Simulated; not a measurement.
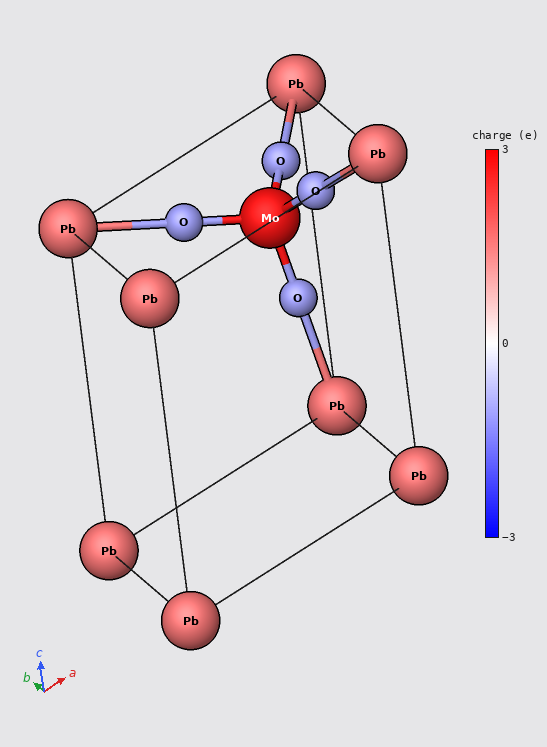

Drawn in the ball-and-stick manner and seen slightly off an axis. The box is the simulation cell; atoms on or close to its faces, edges and corners are drawn wherever they repeat. The atoms of this MoPbO4 cell are coloured by their Bader charge.

Computational set-up: DFT r2SCAN, scalar-relativistic, plane waves, PAW, a basis cut at 500 eV, k-mesh 4×4×4, Gaussian smearing of 0.02 eV, no spin polarisation.

What do the colours say about charge transfer?

Most positive: Mo; most negative: O. Charges: about Mo +2.7 e; Pb +1.6 e; O -1.1 e.

Starting structure: a structure type filled with these elements by a generator (whether the compound takes this form wasn't checked). Earlier steps of the study may have refined or changed the cell and positions. It was the input of a calculation with the program.

The r2SCAN single point behind this (6 atoms in its input) needed 2.7 min of wall time on one thread of AMD EPYC 7R43 (Zen 3), with a peak memory of 1.2 GiB. The host was shared, so the time is rough. The program was a development build.
